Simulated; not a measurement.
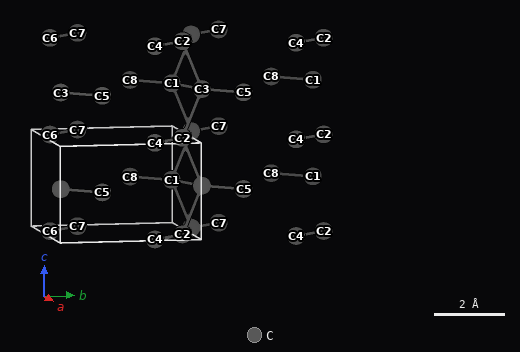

This is the input geometry for a relaxation of crystalline C (a generated structure, set up in P4_2/mcm) (coarse preliminary run). A ball-and-stick model of the cell of the calculation, repeated 1 × 2 × 2 with one cell outlined, seen slightly off an axis.

Level of theory: DFT PBE, scalar-relativistic, plane waves, PAW.

Input
```yaml
crystal:
  lattice:
    - [4.12820795, 0.0, 0.0]
    - [0.0, 4.12820795, 0.0]
    - [0.0, 0.0, 2.78814797]
  atoms:
    - { symbol: C, position: [0.31381198, 0.93119501, 0.5] }
    - { symbol: C, position: [0.68618802, 0.93119501, 0.0] }
    - { symbol: C, position: [0.68618802, 0.06880499, 0.5] }
    - { symbol: C, position: [0.93119501, 0.68618802, 0.0] }
    - { symbol: C, position: [0.93119501, 0.31381198, 0.5] }
    - { symbol: C, position: [0.31381198, 0.06880499, 0.0] }
    - { symbol: C, position: [0.06880499, 0.31381198, 0.0] }
    - { symbol: C, position: [0.06880499, 0.68618802, 0.5] }
basis:
  ecutwfc: 420
kpoints:
  mp_grid: { grid: [4, 4, 6] }
hamiltonian:
  xc: pbe
scf:
  occupations: { method: gaussian, width: 0.1 }
  lower_state_search: "off"
output:
  forces: true
  stress: true
  eigenvalues: true
relax:
  adjacent_minimum: "off"
  f_tol: 0.04
  max_steps: 70
  cell: { stress_tol: 0.4 }
```

Command:
```bash
dft run input.yaml --threads 1 --pin off --max-ram 2560MiB --backend cpu --events-out ev --progress --plain --runs-dir out
```

### Predict the outcome.

After 23 accepted moves (30 points after the start) the energy has fallen by 1506 meV per atom. The largest force component goes from 1.3 to 0.0031 eV/Å. Pressure: 81.08 GPa at the start and 0.05 GPa at the end. The line search rejected the trial steps at points 19, 24, 26 of the run, counted from 0. At 4 points the geometry stayed and the basis and grid were re-selected for the new cell (energy shift of 133 meV per atom at most each time). The largest moves relative to the cell, 0.56 Å, are those of 8 atoms (C1, C2, C3, C4 and others). C1 goes along −a. Cell: a = b 4.128 → 6.238 Å (+51.1 %), c 2.788 → 2.507 Å (−10.1 %). Volume +105.3 %. Some distances before and after: C1–C3 1.639 → 3.523 Å, C1–C2 2.075 → 3.664 Å, C1–C6 1.505 → 1.459 Å, C1–C8 1.430 → 1.449 Å. Bonds break: C1–C3 (1.64 → 3.52 Å), C2–C6 (1.64 → 3.52 Å), C4–C7 (1.64 → 3.52 Å), C5–C8 (1.64 → 3.52 Å). Bond angles that change, for instance: C6–C1–C6 135.7° → 118.5°, C6–C1–C8 105.5° → 111.2°. The space group stays P4_2/mcm (No. 132).

History of the run:

```json
{"step": "0", "E − E(0), meV/atom": "0.00", "largest force component, eV/Å": "1.3443", "pressure, GPa": "81.08", "volume, Å³/atom": "5.939", "note": ""}
{"step": "1", "E − E(0), meV/atom": "-218.05", "largest force component, eV/Å": "0.7531", "pressure, GPa": "32.66", "volume, Å³/atom": "6.568", "note": ""}
{"step": "2", "E − E(0), meV/atom": "-289.33", "largest force component, eV/Å": "0.7805", "pressure, GPa": "5.62", "volume, Å³/atom": "7.108", "note": ""}
{"step": "3", "E − E(0), meV/atom": "-399.66", "largest force component, eV/Å": "2.4172", "pressure, GPa": "-12.58", "volume, Å³/atom": "7.775", "note": ""}
{"step": "4", "E − E(0), meV/atom": "-811.76", "largest force component, eV/Å": "3.3507", "pressure, GPa": "-16.75", "volume, Å³/atom": "8.086", "note": ""}
{"step": "5", "E − E(0), meV/atom": "-1125.66", "largest force component, eV/Å": "0.8636", "pressure, GPa": "2.29", "volume, Å³/atom": "7.985", "note": ""}
{"step": "6", "E − E(0), meV/atom": "-1239.80", "largest force component, eV/Å": "1.4651", "pressure, GPa": "11.92", "volume, Å³/atom": "8.252", "note": ""}
{"step": "7", "E − E(0), meV/atom": "-1270.11", "largest force component, eV/Å": "0.0134", "pressure, GPa": "-4.92", "volume, Å³/atom": "8.745", "note": ""}
{"step": "8", "E − E(0), meV/atom": "-1272.23", "largest force component, eV/Å": "0.4254", "pressure, GPa": "2.14", "volume, Å³/atom": "8.465", "note": ""}
{"step": "9", "E − E(0), meV/atom": "-1274.55", "largest force component, eV/Å": "0.2060", "pressure, GPa": "0.72", "volume, Å³/atom": "8.478", "note": ""}
{"step": "10", "E − E(0), meV/atom": "-1274.79", "largest force component, eV/Å": "0.0046", "pressure, GPa": "-0.03", "volume, Å³/atom": "8.500", "note": ""}
{"step": "11", "E − E(0), meV/atom": "-1407.36", "largest force component, eV/Å": "0.2907", "pressure, GPa": "10.78", "volume, Å³/atom": "8.500", "note": "same geometry, new basis"}
{"step": "12", "E − E(0), meV/atom": "-1457.23", "largest force component, eV/Å": "0.1792", "pressure, GPa": "5.24", "volume, Å³/atom": "9.170", "note": ""}
{"step": "13", "E − E(0), meV/atom": "-1476.89", "largest force component, eV/Å": "0.1427", "pressure, GPa": "0.44", "volume, Å³/atom": "9.939", "note": ""}
{"step": "14", "E − E(0), meV/atom": "-1478.94", "largest force component, eV/Å": "0.0331", "pressure, GPa": "0.53", "volume, Å³/atom": "10.396", "note": ""}
{"step": "15", "E − E(0), meV/atom": "-1478.56", "largest force component, eV/Å": "0.0040", "pressure, GPa": "0.01", "volume, Å³/atom": "10.464", "note": ""}
{"step": "16", "E − E(0), meV/atom": "-1497.81", "largest force component, eV/Å": "0.0037", "pressure, GPa": "1.30", "volume, Å³/atom": "10.464", "note": "same geometry, new basis"}
{"step": "17", "E − E(0), meV/atom": "-1500.02", "largest force component, eV/Å": "0.0097", "pressure, GPa": "0.65", "volume, Å³/atom": "10.854", "note": ""}
{"step": "18", "E − E(0), meV/atom": "-1498.59", "largest force component, eV/Å": "0.0185", "pressure, GPa": "-0.20", "volume, Å³/atom": "11.635", "note": ""}
{"step": "19", "E − E(0), meV/atom": "-1486.94", "largest force component, eV/Å": "0.9297", "pressure, GPa": "4.33", "volume, Å³/atom": "11.447", "note": "rejected"}
{"step": "21", "E − E(0), meV/atom": "-1504.44", "largest force component, eV/Å": "0.0233", "pressure, GPa": "0.24", "volume, Å³/atom": "11.631", "note": "same geometry, new basis"}
{"step": "22", "E − E(0), meV/atom": "-1504.41", "largest force component, eV/Å": "0.0394", "pressure, GPa": "-0.03", "volume, Å³/atom": "11.808", "note": ""}
{"step": "23", "E − E(0), meV/atom": "-1504.48", "largest force component, eV/Å": "0.0988", "pressure, GPa": "0.27", "volume, Å³/atom": "11.937", "note": ""}
{"step": "24", "E − E(0), meV/atom": "-1491.08", "largest force component, eV/Å": "0.4810", "pressure, GPa": "1.30", "volume, Å³/atom": "12.473", "note": "rejected"}
{"step": "25", "E − E(0), meV/atom": "-1504.36", "largest force component, eV/Å": "0.0841", "pressure, GPa": "0.12", "volume, Å³/atom": "12.080", "note": ""}
{"step": "26", "E − E(0), meV/atom": "-1502.70", "largest force component, eV/Å": "0.1463", "pressure, GPa": "-0.09", "volume, Å³/atom": "12.420", "note": "rejected"}
{"step": "27", "E − E(0), meV/atom": "-1504.46", "largest force component, eV/Å": "0.0237", "pressure, GPa": "-0.32", "volume, Å³/atom": "12.110", "note": ""}
{"step": "28", "E − E(0), meV/atom": "-1503.85", "largest force component, eV/Å": "0.0317", "pressure, GPa": "0.13", "volume, Å³/atom": "12.285", "note": ""}
{"step": "29", "E − E(0), meV/atom": "-1504.22", "largest force component, eV/Å": "0.0047", "pressure, GPa": "-0.02", "volume, Å³/atom": "12.194", "note": ""}
{"step": "30", "E − E(0), meV/atom": "-1506.28", "largest force component, eV/Å": "0.0031", "pressure, GPa": "0.05", "volume, Å³/atom": "12.194", "note": "same geometry, new basis"}
```

The structure at the end:

```xyz
8
Lattice="6.2382 0.0000 0.0000 0.0000 6.2382 0.0000 0.0000 0.0000 2.5068" Properties=species:S:1:pos:R:3 pbc="T T T"
C     1.3974    5.8651    1.2534
C     4.8408    5.8651    2.5068
C     4.8408    0.3732    1.2534
C     5.8651    4.8408    2.5068
C     5.8651    1.3974    1.2534
C     1.3974    0.3732    2.5068
C     0.3732    1.3974    2.5068
C     0.3732    4.8408    1.2534
```

After the run, drawn alike:

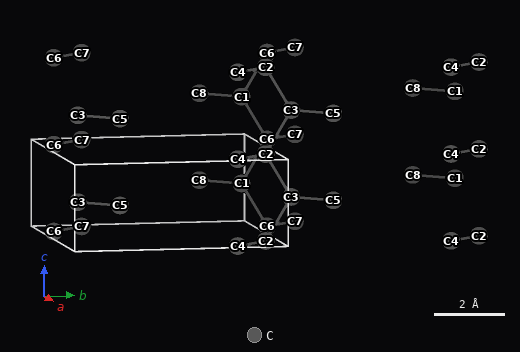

Limits of the set-up: the k-point mesh is coarse for a cell with partly filled bands.

Time and hardware: the PBE cell relaxation behind this (8 atoms in its input) took 49 s of wall time on one thread of Intel Xeon 6975P-C (Granite Rapids), with a peak memory of 0.4 GiB. The host was shared, and the program was a development build.
